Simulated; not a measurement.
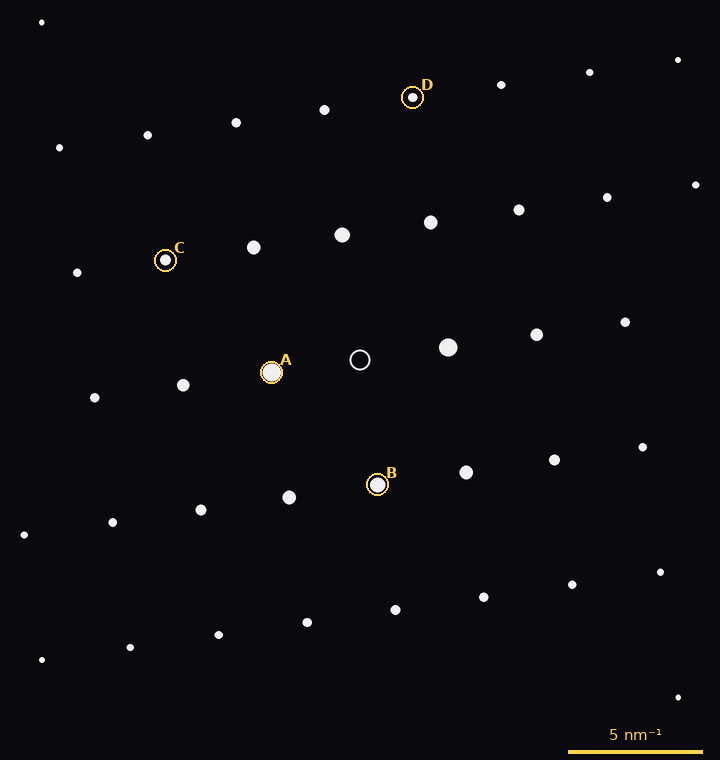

Computed electron diffraction pattern, 80 kV, single scattering only, B = 1 Å². The zone axis points towards the electron source and the pattern is seen from the source side.

La, space group Im-3m (No. 229), a = 4.23 Å. Structure: the end point of a relaxation with DFT, PBE, plane waves (420 eV) with PAW, scalar-relativistic; the starting structure was generated, so it need not be a known form of this composition.

```cif
data_structure
_symmetry_space_group_name_H-M 'Im-3m'
_symmetry_Int_Tables_number 229
_cell_length_a 4.2326
_cell_length_b 4.2326
_cell_length_c 4.2326
_cell_angle_alpha 90.000
_cell_angle_beta 90.000
_cell_angle_gamma 90.000
_cell_volume 75.83
loop_
_atom_site_label
_atom_site_type_symbol
_atom_site_symmetry_multiplicity
_atom_site_Wyckoff_symbol
_atom_site_fract_x
_atom_site_fract_y
_atom_site_fract_z
_atom_site_occupancy
La1 La 2 a 0.00000 0.00000 0.00000 1
```

Spot A is indexed -1 1 0 and spot B 0 0 2.

Give hkl for C, D.

C = 2A − B = -2 2 -2 (d = 1.222 Å). D = −A − 2B = 1 -1 -4 (d = 0.998 Å).

Give [uvw].

The cross product of A and B is parallel to [110]; every spot obeys hu + kv + lw = 0.

What are the spacings of A and B and the angle between them?

d(A) = 2.993 Å, d(B) = 2.116 Å, and the angle is 90.0°.

Timing: a run of the PBE relaxation behind this needed 5.3 s of wall time on 2 threads of Arm Neoverse V2, with a peak memory of 0.31 GiB. Launch command: `dft run input.yaml --threads 2 --pin off --max-ram 6144MiB --backend cpu --events-out ev --progress --plain --runs-dir out`. The host was shared, so the time is rough. The program was a development build.
